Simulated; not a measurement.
# PtS: one change and its effect

System: PtS (P-6m2, 2 atoms in the cell).
Method of run A: Kohn-Sham DFT of a periodic cell, HSE06 form with a typed share of exact exchange, built-in PAW, no spin polarisation.

The structure was built on a prototype by a generator; it need not be a known phase. Text and figures count atoms from 1; the logs count them from 0 in places.

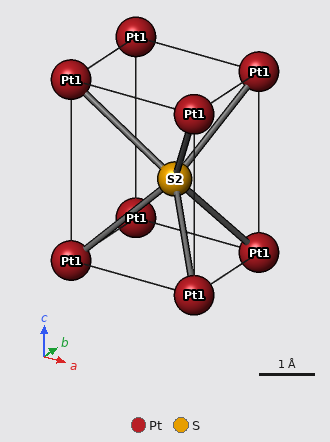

**Figure 1.** The input geometry (ball-and-stick view of the cell of the calculation, seen slightly off an axis; atoms are numbered from 1 in the order of the input). An atom can appear more than once, as a periodic image.

## Input file, run A
```yaml
crystal:
  lattice:
    - [3.52876128, 0.0, 0.0]
    - [-1.76438064, 3.05599692, 0.0]
    - [0.0, 0.0, 3.44389618]
  atoms:
    - { symbol: Pt, position: [0.0, 0.0, 0.0] }
    - { symbol: S, position: [0.6666666667, 0.3333333333, 0.5] }
hamiltonian:
  xc: { exchange: pbe, correlation: pbe, exx: { coeff: 0.1, omega: 0.2 } }
  pseudopotentials: { kind: paw }
kpoints:
  mp_grid: { grid: [5, 5, 4] }
scf:
  occupations: { method: fermi_dirac, width: 0.05 }
output:
  forces: true
  stress: true
  eigenvalues: true
```

Hardware: 1 × NVIDIA H100 80GB HBM3, 2 threads of AMD EPYC (Zen 3), 144 GiB of memory available, shared host.

## Output, shortened to warnings, some set-up lines, iterations and results (run A)
```
Warning: output.stress: scf.convergence.dr2_threshold = 1e-7 eV (the SCF's general default) is looser than the 2e-10 eV advised for a printed stress (1e-10 eV for each atom of the cell: 2). What an SCF threshold leaves in a stress goes as its square root, and in the free energy as the threshold itself, and one threshold admits the most on a small cell: of the crystals measured, under no hybrid …
Warning: output.stress: scf.exx.energy_threshold = 1e-6 eV is looser than the 2e-8 eV advised for a stress under a hybrid functional (1e-8 eV for each atom of the cell: 2). Every SCF of the exchange loop can meet its threshold on dr2 while the loop round them stops early: no threshold on dr2 bounds what that leaves in the stress. Set scf.exx.energy_threshold to 2e-8 eV or tighter. The threshold …
Basis set: ecut = 420 eV, 713 PW (Γ), exchange–correlation on 48×48×48 points (8 copies of the dense FFT grid, shifted against one another)
Symmetry: 12 space group operations
k-points: 15 of 100 (time reversal used)
Initial density: superposition of atomic densities (neutral atoms: chi_scale 0, normalization atom), corrected by the library's trained network
[...]
SCF iter   1: F=—  HF=-13424.268472 eV  |F-HF|=—  |Δ(HF+E_count)|=         —  Δρ=6.41e-3  dr2=1.05e-2  ethr=1.77e-3  ⟨swp⟩=8.1  Hψ=1034  notcnv=0
SCF iter   2: F=—  HF=-13424.267276 eV  |F-HF|=—  |Δ(HF+E_count)|=   1.20e-3  Δρ=2.37e-3  dr2=1.48e-3  ethr=4.36e-5  ⟨swp⟩=4.9  Hψ=568  notcnv=0  defer=5
SCF iter   3: F=—  HF=-13424.267587 eV  |F-HF|=—  |Δ(HF+E_count)|=   3.11e-4  Δρ=5.05e-4  dr2=4.67e-5  ethr=2.03e-7  ⟨swp⟩=3.1  Hψ=1010  notcnv=0  defer=1
SCF iter   4: F=—  HF=-13424.267640 eV  |F-HF|=—  |Δ(HF+E_count)|=   5.34e-5  Δρ=9.57e-5  dr2=1.56e-6  ethr=1.95e-7  ⟨swp⟩=3.1  Hψ=498  notcnv=0  defer=1
SCF iter   5: F=—  HF=-13424.267643 eV  |F-HF|=—  |Δ(HF+E_count)|=   2.58e-6  Δρ=9.25e-6  dr2=1.59e-8  ethr=6.49e-9  ⟨swp⟩=3.1  Hψ=567  notcnv=0  defer=1
[... 9 lines ...]
SCF iter   7: F=-13425.188790 eV  HF=-13425.188790 eV  |F-HF|=3.24e-9  |Δ(HF+E_count)|=   8.53e-7  Δρ=4.82e-6  dr2=2.24e-8  ethr=1.55e-9  ⟨swp⟩=3.9  Hψ=602  notcnv=0
SCF 2 converged in 7 iterations: F = -13425.188790 eV  dr2 = 2.24e-8
SCF iter   1: F=—  HF=-13425.188791 eV  |F-HF|=—  |Δ(HF+E_count)|=         —  Δρ=1.66e-5  dr2=3.21e-8  ethr=1.20e-8  ⟨swp⟩=5.3  Hψ=635  notcnv=0
SCF iter   2: F=-13425.188791 eV  HF=-13425.188791 eV  |F-HF|=5.02e-10  |Δ(HF+E_count)|=   9.74e-9  Δρ=4.82e-6  dr2=2.12e-9  ethr=1.26e-10  ⟨swp⟩=2.9  Hψ=441  notcnv=0
SCF 3 converged in 2 iterations: F = -13425.188791 eV  dr2 = 2.12e-9
  Residual-converged pass: ⟨swp⟩=3.0  Hψ=555  notcnv=0  max |occ|·‖R‖ = 2.3e-6 eV (tolerance 2.4e-6 eV)  dr2=2.06e-9  dr2_onsite=1.69e-10  max |Δocc| = 1.2e-11
hybrid outer 2: dexx = +3.496e-9 eV, tail = 4.64e-9 eV, Δε = 1.77e-4 eV (about 1.49e-5 eV left of the loop's levels)
hybrid SCF converged: 2 outer / 9 inner (+7 warm-up), last move |dexx| = 3.50e-9 eV, tail = 4.64e-9 eV
Stability not checked: this state was not tested for a lower state beside it, because the functional holds exact exchange (a hybrid, or Hartree-Fock), whose exchange loop this test does not read (fock_operator; see scf.lower_state_search)
Free energy (F): -13425.188791 eV
Frozen-core exchange: fock
Harris-Foulkes:  -13425.188791 eV  (|F-HF|=5.02e-10)
Internal energy: -13425.183896 eV  (E = F + TS)
E sigma→0 (E₀):  -13425.186344 eV
Entropy (-TS):   -0.004895 eV (-2.448 meV/atom)
Fermi energy:    12.399614 eV
--- Per-component energies (eV) ---
  E_band       = -293.318269
  E_kinetic    = 738.515559
  E_local      = -2299.733477  (includes V_loc(G=0)·N_el)
  E_nonlocal   = 231.856058
  E_hartree    = 867.609976
  E_xc         = -326.397881
  E_vxc        = -353.514120  (∫ρ·V_xc dr)
  E_exx        = -29.769524  (= α·E_x^exact, valence–valence)
  E_paw        = -10054.443176  (= ΣΔE_a)
  E_vpaw       = -286.122745  (= ΣTr[D̂ρ^β])
  E_aug_tail   = 0.000201  (compensation charges beyond the density's cutoff)
  E_ewald      = -2551.973241
  E_core_change = -0.848390  (= ΣΔE_core)
  E_smearing   = -0.004895  (= −TS)
  E_closure    = 0.000000  (closes the sum)
  Σ components = -13425.188791   (vs F -13425.188791, Δ=0.00e0)
--- Forces (eV/Å), atoms counted from 1 ---
  atom   1  Pt     0.00000000     0.00000000     0.00000000
  atom   2  S      0.00000000     0.00000000     0.00000000
  max |Σ_I F_I| component: 4.53e-16 eV/Å
--- Stress (GPa, compression-positive) ---
      -12.016525       0.000000       0.000000
        0.000000     -12.016525       0.000000
        0.000000       0.000000     -16.526966
  P = ⅓ Tr σ = -13.5200 GPa (-135.200 kbar)
```

Run B used a changed input.

## The two runs side by side

| quantity | run A | run B |
| --- | --- | --- |
| outcome | converged | converged |
| free energy per atom (eV) | −6712.5944 | −6713.3081 |
| energy per atom, smearing taken to zero (eV) | −6712.5932 | −6713.3068 |
| gap on the mesh (eV) | 0.00 | 0.00 |
| pressure (GPa) | −13.52 | −16.01 |
| largest force (eV/Å) | 0.000 | 0.000 |
| SCF iterations | 16 | 17 |
| irreducible k-points | 15 | 15 |
| plane waves at Γ | 713 | 713 |
| wall time (shared host) | 16 s | 13 s |

What was changed in the input?

The change (lines with − go, lines with + come):
```diff
-  xc: { exchange: pbe, correlation: pbe, exx: { coeff: 0.1, omega: 0.2 } }
+  xc: { exchange: pbe, correlation: pbe, exx: { coeff: 0.25, omega: 0.2 } }
```

The total energies belong to different methods, so their difference says nothing on which is more stable or more accurate. The pressure goes from −13.52 to −16.01 GPa. The SCF takes 17 iterations against 16.

## Output, shortened to warnings, some set-up lines, iterations and results (run B)
```
Warning: output.stress: scf.convergence.dr2_threshold = 1e-7 eV (the SCF's general default) is looser than the 2e-10 eV advised for a printed stress (1e-10 eV for each atom of the cell: 2). What an SCF threshold leaves in a stress goes as its square root, and in the free energy as the threshold itself, and one threshold admits the most on a small cell: of the crystals measured, under no hybrid …
Warning: output.stress: scf.exx.energy_threshold = 1e-6 eV is looser than the 2e-8 eV advised for a stress under a hybrid functional (1e-8 eV for each atom of the cell: 2). Every SCF of the exchange loop can meet its threshold on dr2 while the loop round them stops early: no threshold on dr2 bounds what that leaves in the stress. Set scf.exx.energy_threshold to 2e-8 eV or tighter. The threshold …
Basis set: ecut = 420 eV, 713 PW (Γ), exchange–correlation on 48×48×48 points (8 copies of the dense FFT grid, shifted against one another)
Symmetry: 12 space group operations
k-points: 15 of 100 (time reversal used)
Initial density: superposition of atomic densities (neutral atoms: chi_scale 0, normalization atom), corrected by the library's trained network
[...]
SCF iter   1: F=—  HF=-13424.271713 eV  |F-HF|=—  |Δ(HF+E_count)|=         —  Δρ=6.70e-3  dr2=1.02e-2  ethr=1.77e-3  ⟨swp⟩=7.9  Hψ=1029  notcnv=0
SCF iter   2: F=—  HF=-13424.270059 eV  |F-HF|=—  |Δ(HF+E_count)|=   1.65e-3  Δρ=2.30e-3  dr2=1.17e-3  ethr=4.24e-5  ⟨swp⟩=4.7  Hψ=614  notcnv=0  defer=5
SCF iter   3: F=—  HF=-13424.270401 eV  |F-HF|=—  |Δ(HF+E_count)|=   3.42e-4  Δρ=6.10e-4  dr2=7.15e-5  ethr=3.03e-7  ⟨swp⟩=2.6  Hψ=934  notcnv=0
SCF iter   4: F=—  HF=-13424.270476 eV  |F-HF|=—  |Δ(HF+E_count)|=   7.46e-5  Δρ=8.14e-5  dr2=1.27e-6  ethr=2.98e-7  ⟨swp⟩=3.0  Hψ=510  notcnv=0
SCF iter   5: F=—  HF=-13424.270478 eV  |F-HF|=—  |Δ(HF+E_count)|=   1.98e-6  Δρ=9.26e-6  dr2=2.24e-8  ethr=5.30e-9  ⟨swp⟩=3.1  Hψ=566  notcnv=0
[... 10 lines ...]
SCF iter   1: F=—  HF=-13426.616245 eV  |F-HF|=—  |Δ(HF+E_count)|=         —  Δρ=1.08e-4  dr2=1.30e-6  ethr=4.83e-7  ⟨swp⟩=4.1  Hψ=599  notcnv=0
SCF iter   2: F=—  HF=-13426.616244 eV  |F-HF|=—  |Δ(HF+E_count)|=   4.51e-7  Δρ=3.40e-5  dr2=1.33e-7  ethr=5.07e-9  ⟨swp⟩=3.0  Hψ=500  notcnv=0
SCF iter   3: F=—  HF=-13426.616245 eV  |F-HF|=—  |Δ(HF+E_count)|=   2.82e-7  Δρ=1.37e-5  dr2=4.02e-8  ethr=3.20e-10  ⟨swp⟩=4.2  Hψ=624  notcnv=0  defer=1
SCF iter   4: F=-13426.616245 eV  HF=-13426.616245 eV  |F-HF|=1.29e-10  |Δ(HF+E_count)|=   1.25e-8  Δρ=1.52e-6  dr2=3.06e-9  ethr=1.34e-10  ⟨swp⟩=3.0  Hψ=491  notcnv=0
SCF 3 converged in 4 iterations: F = -13426.616245 eV  dr2 = 3.06e-9
  Residual-converged pass: ⟨swp⟩=3.0  Hψ=515  notcnv=0  max |occ|·‖R‖ = 2.4e-6 eV (tolerance 2.4e-6 eV)  dr2=3.05e-9  dr2_onsite=8.44e-11  max |Δocc| = 6.1e-12
hybrid outer 2: dexx = +5.829e-7 eV, tail = 2.63e-8 eV, Δε = 1.50e-3 eV (about 4.92e-5 eV left of the loop's levels)
hybrid SCF converged: 2 outer / 11 inner (+6 warm-up), last move |dexx| = 5.83e-7 eV, tail = 2.63e-8 eV
Stability not checked: this state was not tested for a lower state beside it, because the functional holds exact exchange (a hybrid, or Hartree-Fock), whose exchange loop this test does not read (fock_operator; see scf.lower_state_search)
Free energy (F): -13426.616245 eV
Frozen-core exchange: fock
Harris-Foulkes:  -13426.616245 eV  (|F-HF|=1.29e-10)
Internal energy: -13426.611032 eV  (E = F + TS)
E sigma→0 (E₀):  -13426.613638 eV
Entropy (-TS):   -0.005213 eV (-2.607 meV/atom)
Fermi energy:    12.119624 eV
--- Per-component energies (eV) ---
  E_band       = -320.935234
  E_kinetic    = 738.255360
  E_local      = -2301.252377  (includes V_loc(G=0)·N_el)
  E_nonlocal   = 233.003756
  E_hartree    = 869.106754
  E_xc         = -282.947575
  E_vxc        = -305.386760  (∫ρ·V_xc dr)
  E_exx        = -74.536386  (= α·E_x^exact, valence–valence)
  E_paw        = -10054.146604  (= ΣΔE_a)
  E_vpaw       = -274.695529  (= ΣTr[D̂ρ^β])
  E_aug_tail   = 0.000202  (compensation charges beyond the density's cutoff)
  E_ewald      = -2551.973241
  E_core_change = -2.120919  (= ΣΔE_core)
  E_smearing   = -0.005213  (= −TS)
  E_closure    = -0.000001  (closes the sum)
  Σ components = -13426.616245   (vs F -13426.616245, Δ=0.00e0)
--- Forces (eV/Å), atoms counted from 1 ---
  atom   1  Pt     0.00000000     0.00000000     0.00000000
  atom   2  S      0.00000000     0.00000000     0.00000000
  max |Σ_I F_I| component: 4.53e-16 eV/Å
--- Stress (GPa, compression-positive) ---
      -14.288758       0.000000       0.000000
        0.000000     -14.288758       0.000000
        0.000000       0.000000     -19.442363
  P = ⅓ Tr σ = -16.0066 GPa (-160.066 kbar)
```

For both runs: Warnings: the exchange loop's threshold is looser than advised for the stress; the SCF threshold is looser than advised for the printed stress. Spin–orbit coupling is left out, which matters for Pt. For run A: The cell is under a tension of 13.5 GPa at this level, so it is not at its equilibrium volume. For run B: The cell is under a tension of 16.0 GPa at this level, so it is not at its equilibrium volume.
